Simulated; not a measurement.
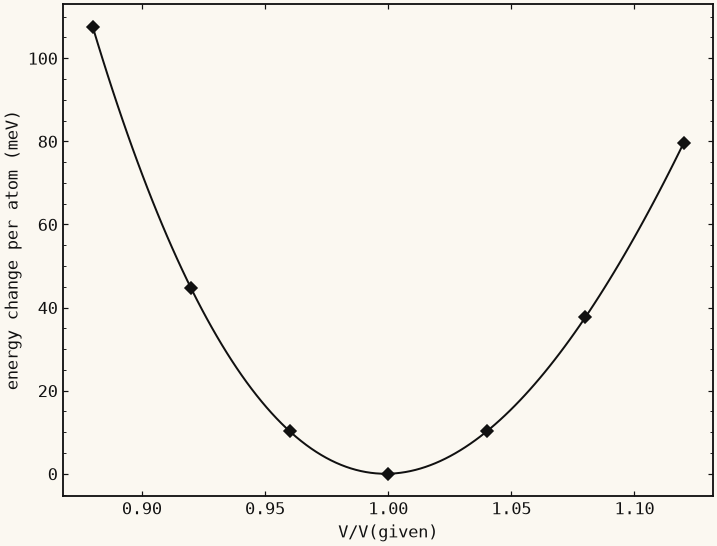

Energy change per atom against V/V(given) for Ta, space group Fd-3m (No. 227).

V(given) is 27.06 Å³/atom.

A third-order Birch–Murnaghan fit gives V0 = 27.03 Å³/atom, B0 = 75.6 GPa and B′ = 3.2. The energy change per atom is 108 meV at V/V(given) 0.88 and 80 meV at 1.12; the lowest computed point is at V/V(given) 1.00 (0 meV), and no other minimum shows.

Method: plane-wave DFT, scalar-relativistic PAW made under PBE with cores redone for the functional, no dispersion; the given relaxed cell is scaled uniformly, energy at zero smearing counts from the unscaled cell, pressure at the given Fermi-Dirac smearing is positive in compression. Level: PBEsol, no spin polarisation.

- wave cutoff: 420 eV
- smearing width: 0.1 eV
- k mesh: 10×10×10

Cell as given: a = 4.246 Å, b = 4.246 Å, c = 4.246 Å, α = 60.00°, β = 60.00°, γ = 60.00°; 2 atoms.

Run times: 7 timed runs behind this (PBEsol equation of state; inputs of 2 atoms) needed 0.93 to 1.7 s of wall time each (median 0.99 s), on 2 threads (processor not recorded). The program was a development build.
